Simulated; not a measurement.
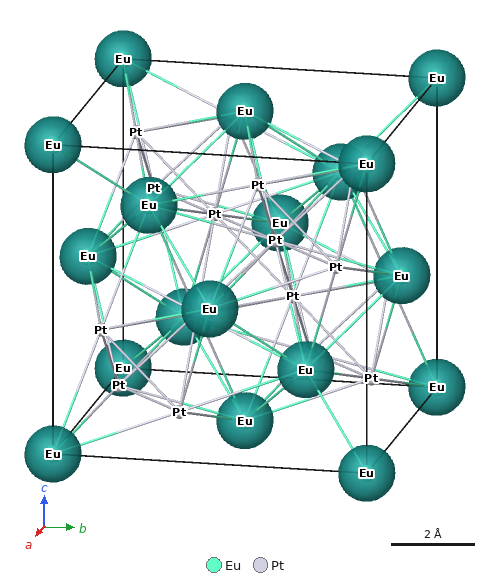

*EuPt$_{2}$. Isosurface of the spin density at +1 e/Å³ (teal), seen slightly off an axis. Sticks mark near contacts.*

Space group Fd-3m; a generated structure, not necessarily the stable one; built by placing these elements on a known structure type; no Hubbard U on the f states and no spin–orbit coupling; spin-polarised.

Level of theory: DFT PBE, scalar-relativistic, plane waves, PAW.

Core electrons are frozen (PAW), and the valence fields are smoothed inside the atomic spheres.

```xyz
24
Lattice="7.7923 0.0000 0.0000 0.0000 7.7923 0.0000 0.0000 0.0000 7.7923" Properties=species:S:1:pos:R:3 pbc="T T T"
Eu    1.9481    1.9481    1.9481
Eu    5.8442    5.8442    1.9481
Eu    5.8442    1.9481    5.8442
Eu    1.9481    5.8442    5.8442
Eu    0.0000    0.0000    0.0000
Eu    3.8962    3.8962    0.0000
Eu    3.8962    0.0000    3.8962
Eu    0.0000    3.8962    3.8962
Pt    4.8702    0.9740    0.9740
Pt    0.9740    4.8702    0.9740
Pt    0.9740    0.9740    4.8702
Pt    4.8702    4.8702    4.8702
Pt    4.8702    2.9221    2.9221
Pt    0.9740    6.8183    2.9221
Pt    0.9740    2.9221    6.8183
Pt    4.8702    6.8183    6.8183
Pt    6.8183    0.9740    2.9221
Pt    2.9221    4.8702    2.9221
Pt    2.9221    0.9740    6.8183
Pt    6.8183    4.8702    6.8183
Pt    6.8183    2.9221    0.9740
Pt    2.9221    6.8183    0.9740
Pt    2.9221    2.9221    4.8702
Pt    6.8183    6.8183    4.8702
```

Describe the spin distribution.

Answer. The largest spin moments sit on Eu: +6.7 μB (×8) in one cell of 24 atoms, with smaller moments on other sites: Pt (up to −0.05 μB): parallel moments (a ferromagnetic arrangement) in this solution. The cell of the calculation (6 atoms) carries 13.8 μB of net spin moment.

Run time: the PBE cell relaxation behind this (6 atoms in its input) needed 31 s on 8 threads of Arm Neoverse V2, with a peak memory of 0.92 GiB. Launch command: `dft run input.yaml --threads 8 --pin off --max-ram 14336MiB --backend cpu --events-out ev --progress --plain --runs-dir out`. The host was shared, and the program was a development build.
